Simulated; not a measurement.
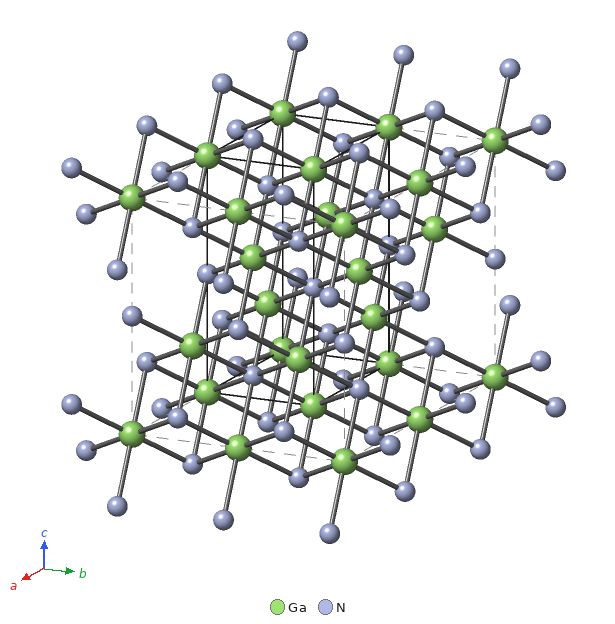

A ball-and-stick picture of a crystal structure, seen from a general direction. A block of 2×2×1 cells is shown, with one conventional unit cell in solid outline. Some neighbours outside the box are added.

GaN, space group R-3m (No. 166), a = 2.89 Å, b = 2.89 Å, c = 7.38 Å, α = 90.00°, β = 90.00°, γ = 120.00°.

Computational set-up: DFT, r2SCAN, plane waves, PAW, plane-wave cutoff 500 eV, k-points about 0.27 Å⁻¹ apart, no spin polarisation.

Question: Is it conducting or gapped at this level?

Answer: A semiconductor at this level, with a gap of 1.38 eV, indirect; the smallest direct gap is 3.84 eV.

Question: Which way would the volume go on relaxing?

Answer: The computed pressure is 14.9 GPa (compressed: it would expand).

It goes back to a structure type filled with these elements by a generator (whether the compound takes this form wasn't checked). The cell was then strained or its atoms displaced on purpose. An electronic-structure calculation with the program was run on it.

At this level of theory the cell isn't at rest (compressed, at 15 GPa), so its distances can differ from those at equilibrium, the more so the softer the solid.

Run time: the r2SCAN single point behind this (2 atoms in its input) took 4.2 s on 4 threads (processor not recorded). The command was `dft run input.yaml --threads 4 --pin off --max-ram 3686MiB --backend cpu --events-out ev --progress --plain --runs-dir out`. The program was a development build.
